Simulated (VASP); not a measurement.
```
Al N
1.0
     3.32762    0.00000    0.00000
     0.00000   -5.32419    0.00000
     0.00000    0.00000   -4.32591
Al N
4 4
Direct
  0.00000 0.17125 0.98831
  0.50000 0.67125 0.98831
  0.00000 0.82875 0.48831
  0.50000 0.32875 0.48831
  0.00000 0.17519 0.54169
  0.50000 0.67519 0.54169
  0.00000 0.82481 0.04169
  0.50000 0.32481 0.04169
```

Space group Cmc2₁; a generated structure, not necessarily the stable one; computed pressure about 10 GPa in this cell.

These are results of Kohn-Sham DFT of a periodic cell, PBEsol, VASP PAW PBE potentials, recommended (VASP), not measurements.

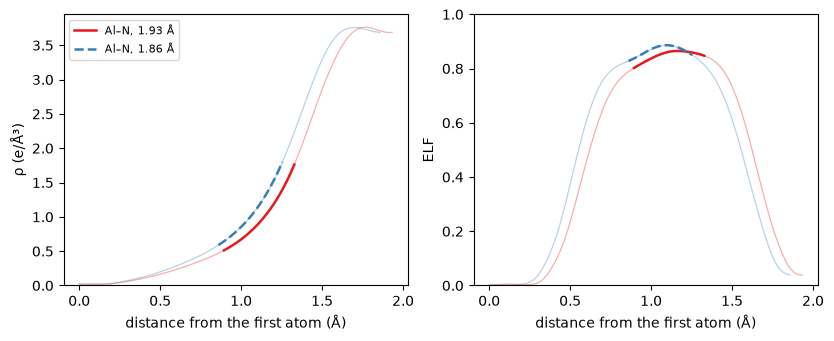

AlN. Valence pseudo-density and electron localisation function along straight lines between neighbouring atoms. Thin, pale parts lie inside the atomic spheres.

Core electrons are frozen (PAW), and the valence fields are smoothed inside the atomic spheres.

**What can be read from the curves?**

Al–N (1.93 Å): ρ is about 0.61 e/Å³ halfway; the ELF peaks at about 0.85 in the valence shell of N, 0.8 Å from its nucleus, and is about 0.85 at the midpoint.
Al–N (1.86 Å): ρ at the midpoint is about 0.71 e/Å³; the ELF peaks at about 0.90 in the valence shell of N, 0.8 Å from its nucleus, and is about 0.85 at the midpoint.

The PBEsol single point behind this (4 atoms in its input) took 20 s (wall time) on one MPI rank of Intel Xeon 6975P-C (Granite Rapids). Command: `mpirun -np 1 vasp_std > vasp.out`. The host was shared with other jobs.
